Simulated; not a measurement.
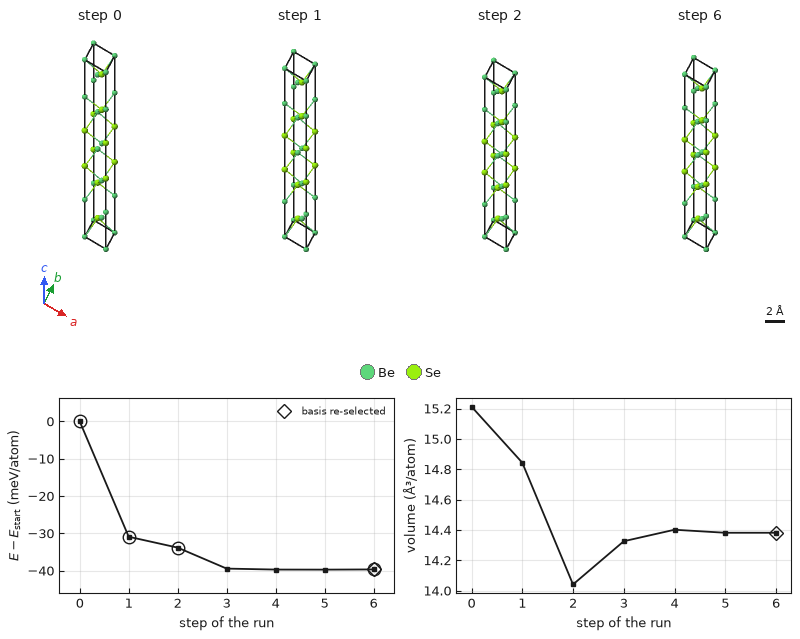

Frames of a relaxation of crystalline Be₃Se₂ (built on the tetradymite_166 type), marked on the history of the run. The picture is a ball-and-stick view of the conventional cell (3 times the calculation's cell), seen from a free direction. Lengths and directions refer to the drawn axes.

Case: tetradymite type (R-3m, No. 166).

Method: DFT PBE, scalar-relativistic, plane waves, PAW.

Input
```yaml
crystal:
  lattice:
    - [1.6794479991, 0.9696297543, 7.7850933851]
    - [-1.6794479991, 0.9696297543, 7.7850933851]
    - [0.0, -1.9392595087, 7.7850933851]
  atoms:
    - { symbol: Be, position: [0.0, 0.0, 0.0] }
    - { symbol: Be, position: [0.2095, 0.2095, 0.2095] }
    - { symbol: Be, position: [0.7905, 0.7905, 0.7905] }
    - { symbol: Se, position: [0.4, 0.4, 0.4] }
    - { symbol: Se, position: [0.6, 0.6, 0.6] }
basis:
  ecutwfc: 420
kpoints:
  mp_grid: { grid: [12, 12, 12] }
hamiltonian:
  xc: pbe
scf:
  occupations: { method: gaussian, width: 0.01 }
output:
  forces: true
  stress: true
  eigenvalues: true
relax:
  adjacent_minimum: "off"
  f_tol: 0.01
  max_steps: 80
  cell: { stress_tol: 0.05 }
```

Launched with:
```bash
dft run input.yaml --threads 1 --pin off --max-ram 2560MiB --backend cpu --events-out ev --progress --plain --runs-dir out
```

Question: Describe the path.

Answer: Over 5 accepted moves (6 points after the start) the energy falls by 39.6 meV per atom. Largest force component: 0.15 eV/Å at the start, 0.0034 eV/Å at the end. Pressure: −2.11 GPa at the start and −0.02 GPa at the end. At 1 point the geometry stayed and the basis and grid were re-selected for the new cell (energy shift of 0.1 meV per atom at most each time). The largest moves relative to the cell, 0.079 Å, are those of Be2 and Be3. Be2 goes along −c. Largest moves by element: Be 0.079 Å, Se 0.038 Å. Cell: a = b 3.359 → 3.410 Å (+1.5 %), c 23.355 → 21.418 Å (−8.3 %). Volume −5.5 %. Among the contacts that change: Be1–Se4 2.487 → 2.455 Å, Be2–Se5 2.354 → 2.341 Å. Among the angles between lasting bonds that change: Se4–Be1–Se4 85.0° → 88.0°, Be1–Se4–Be1 85.0° → 88.0°, Se4–Be1–Se5 95.0° → 92.0°. The space group stays R-3m (No. 166). Energy changes below include the shifts from bases selected anew. From step 0 to 1: Be atoms move most (0.02 Å), volume −2.4 %, energy −30.9 meV per atom. From step 1 to 2: Be atoms move most (0.13 Å), volume −5.4 %, energy −2.9 meV per atom. From step 2 to 6: Be atoms move most (0.07 Å), volume +2.4 %, energy −5.8 meV per atom.

Run time: the PBE cell relaxation behind this (5 atoms in its input) took 2.4 min on one thread of Arm Neoverse V1, with a peak memory of 0.54 GiB. The host was shared with other jobs. The program was a development build.
